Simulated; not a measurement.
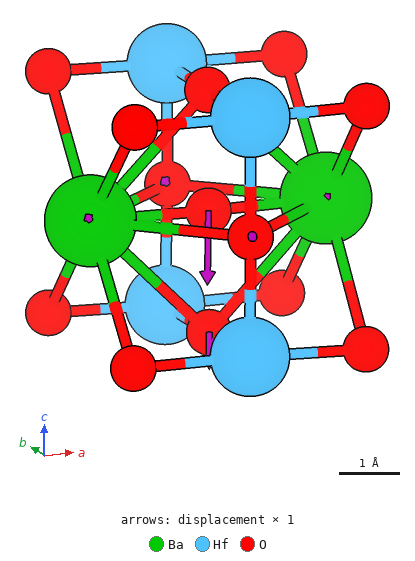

A relaxation of a defect cell of composition Ba$_{8}$Hf$_{8}$O$_{25}$. The starting structure is drawn; purple arrows show the displacements, at their true length.

A ball-and-stick model of the atoms within 4.2 Å of the atom that moves most (axes of the cell of the calculation (origin shifted)), seen slightly off an axis.

Level of theory: DFT, PBEsol, PAW, plane waves. Set-up: plane-wave cutoff 420 eV; k-point mesh 1 × 1 × 1; mesh shifted by (0.25, 0.25, 0.25); no spin polarisation; atoms relaxed in a fixed cell; force threshold 0.03 eV/Å; at most 80 steps.

**Atoms of which element are displaced furthest, and by how much?**

Oxygen: up to 1.29 Å, against 0.18 Å for barium.

**Describe the change and its energy.**

Over 12 accepted moves (14 points after the start) the energy falls by 5.441 eV per cell of the calculation. The largest force component goes from 5.3 to 0.0085 eV/Å. The line search rejected the trial steps at points 8, 12 of the run, counted from 0. The largest move is that of an O atom, 1.29 Å along −c. Largest moves by element: O 1.29 Å, Ba 0.18 Å, Hf 0.09 Å. The lattice vectors keep their values. Some distances before and after: Hf–O 2.925 → 2.225 Å, Ba–O 2.948 → 3.629 Å, O–O 2.077 → 1.450 Å, Ba–O 2.976 → 3.592 Å. New near contacts form: Hf–O (2.92 → 2.23 Å), Hf–O (2.92 → 2.24 Å). Among the angles between lasting bonds that change: Ba–O–Ba 178.8° → 113.8°. The run took 94 s on 8 threads of Intel(R) Xeon(R) 6975P-C, peak memory 1.3 GiB.

Limits of the set-up: the periodic images lie only 8.3 Å apart, so the values are limited by the cell's size.
